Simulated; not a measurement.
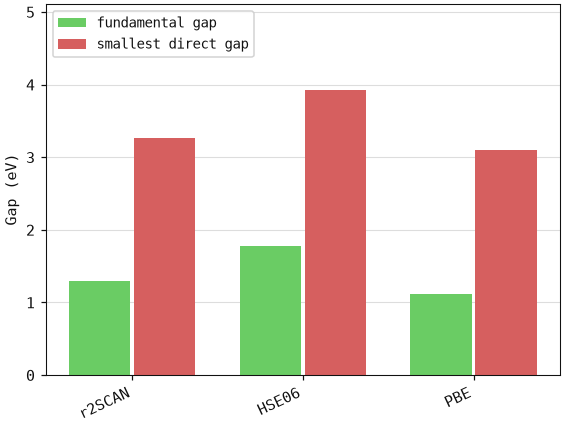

Gaps of BAs, space group Imm2, 2 atoms in the cell, zincblende type, shear (xy) strain −1.5%, at several levels of theory on one cell (plane waves and PAW; edges over the mesh and the special points).

Question: How does the gap depend on the level, and does its kind change?

Answer: In rising order: PBE 1.11 eV, r2SCAN 1.30 eV and HSE06 1.78 eV. It is indirect at every level.

Wall times with 2 atoms in the input: PBE single point, 3.7 s; r2SCAN single point, 7.3 s; HSE06 single point, 61 s. They ran on 2 threads (processor not recorded). This isn't a like-for-like benchmark. The program was a development build.
